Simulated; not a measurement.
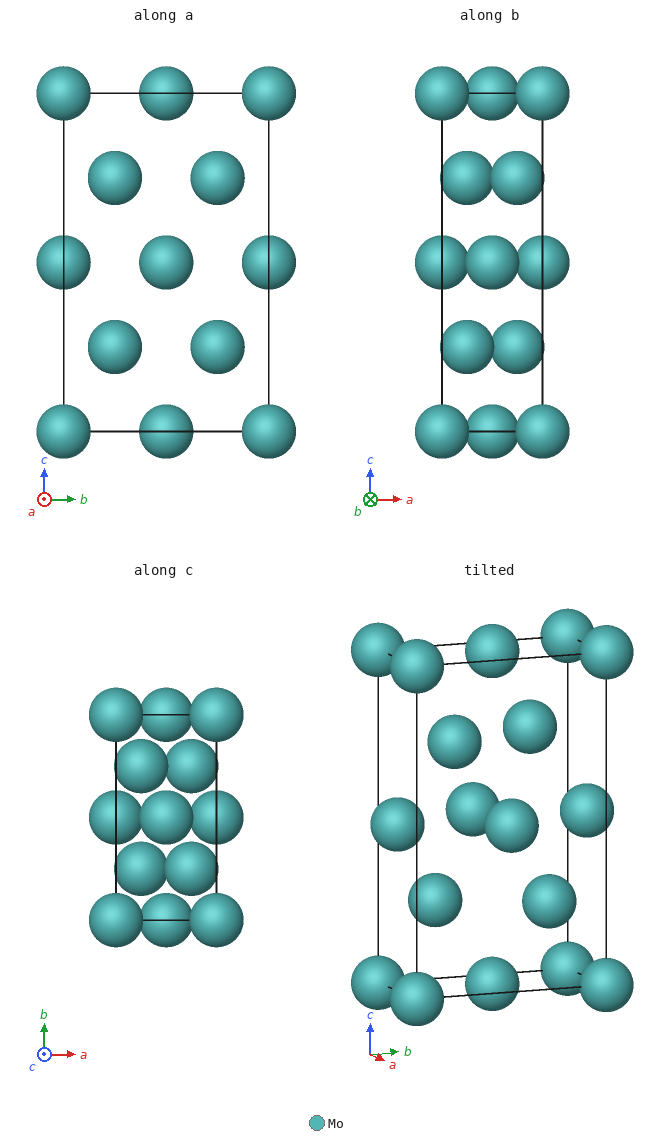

Spheres-only representation of a periodic structure, projected along the a axis, along the b axis, along the c axis and slightly off an axis. The parallelepiped is the conventional unit cell.

Lattice parameters: a = 2.551 Å, b = 5.217 Å, c = 8.589 Å, α = 90.00°, β = 90.00°, γ = 90.00°.

Give the structure in the form of a table of Wyckoff sites.

Answer. Space group Fddd:1 (No. 70).
```csv
atom,site,x,y,z
Mo,8a,0.2500,0.7500,0.7500
```

The structure was taken from a structure type filled with this element by a generator (whether the element takes this form wasn't checked). Earlier steps of the study may have refined or changed the cell and positions. It went into a calculation with the program.

At this level of theory the cell isn't at rest (compressed, at 39 GPa), so its distances can differ from those at equilibrium, the more so the softer the solid.

Time and hardware: the revPBE equation of state behind this (2 atoms in its input) needed 4.8 s on 2 threads (processor not recorded). The program was a development build.
